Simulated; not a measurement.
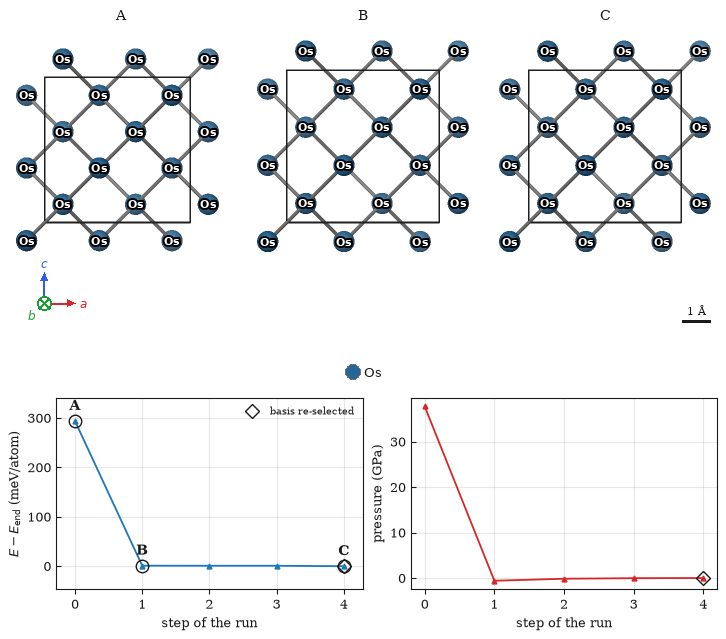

Frames of a relaxation of a crystal of Os (a generated structure, set up in Fd-3m), marked on the history of the run. A ball-and-stick model of the conventional cell (4 times the calculation's cell), seen along the b axis. Lengths and directions refer to the drawn axes.

Phase: diamond.

Theory: DFT, RPBE, plane waves (420 eV) with PAW, scalar-relativistic.

The input:
```yaml
crystal:
  lattice:
    - [0.0, 2.6631674351, 2.6631674351]
    - [2.6631674351, 0.0, 2.6631674351]
    - [2.6631674351, 2.6631674351, 0.0]
  atoms:
    - { symbol: Os, position: [0.125, 0.125, 0.125] }
    - { symbol: Os, position: [0.875, 0.875, 0.875] }
hamiltonian:
  xc: rpbe
  pseudopotentials:
    kind: paw
    paw:
      Os: "pseudopotentials/Os.paw"
basis:
  ecutwfc: 420
  fft_grid_basis: typed
kpoints:
  mp_grid: { grid: [10, 10, 10], shift: [0, 0, 0] }
magnetization:
  spin_polarized: false
scf:
  occupations: { method: fermi_dirac, width: 0.1 }
relax:
  max_steps: 60
  f_tol: 0.01
  cell: {}
output:
  write_density: true
  write_potential: true
  elf: true
  volumetric_format: npy
```

### Describe the path.

No atom moves by more than 0.005 Å relative to the cell. The drawn cell changes as follows: a = b = c 5.326 → 5.581 Å (+4.8 %); the volume changes by +15.0 %. Among the contacts that change: Os1–Os2 2.306 → 2.416 Å. The space group stays Fd-3m (No. 227). Over 3 accepted moves (4 points after the start) the energy falls by 294 meV per atom. All forces vanish by symmetry, so only the cell relaxes. Pressure: 37.77 GPa at the start and 0.03 GPa at the end. The SCF was repeated once at an unchanged geometry on a basis and grid sized afresh for the cell, which shifted the energy by 1.0 meV per atom at most. The run took 4.9 s on 2 threads of Arm Neoverse V2, with other jobs on the host, peak memory 0.34 GiB. Energy changes below include the shifts from bases selected anew. From step 0 to 1: volume +15.3 %, energy −293 meV per atom. From step 1 to 4: volume −0.3 %, energy −1.1 meV per atom.
